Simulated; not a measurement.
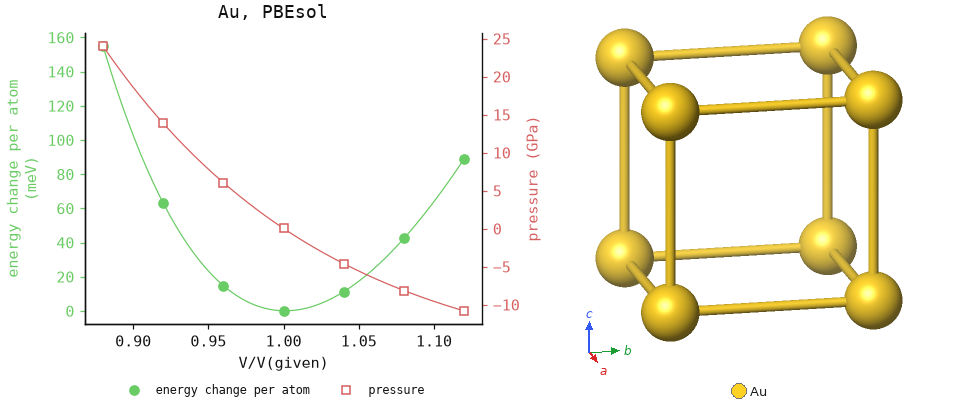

The figure shows the energy change per atom and pressure against V/V(given) for Au, space group Pm-3m (No. 221). The conventional cell is drawn beside the plot.

Structure:
```yaml
crystal:
  lattice:
    - [2.69426, 0.00000, 0.00000]
    - [0.00000, 2.69426, 0.00000]
    - [0.00000, 0.00000, 2.69426]
  atoms:
    - { symbol: Au, position: [0.00000, 0.00000, 0.00000] }
```

Method: plane-wave DFT, scalar-relativistic PAW made under PBE with cores redone for the functional, no dispersion; the given relaxed cell is scaled uniformly, energy at zero smearing counts from the unscaled cell, pressure at the given Fermi-Dirac smearing is positive in compression. Level: PBEsol, no spin polarisation.

wave cutoff 420 eV; smearing width 0.1 eV; k mesh 13×13×13.

V(given) is 19.56 Å³/atom.

How stiff is the solid, and where is its volume at rest?

A third-order Birch–Murnaghan fit gives V0 = 19.58 Å³/atom, B0 = 131 GPa and B′ = 5.5.

What does the pressure do across the range?

It falls from 23.98 GPa at V/V(given) 0.88 to −10.82 GPa at 1.12, and changes sign near 1.00.

Cost: 7 timed runs behind this (PBEsol equation of state) needed 0.83 to 1.3 s of wall time each (median 0.87 s), on 2 threads (processor not recorded). The program was a development build.
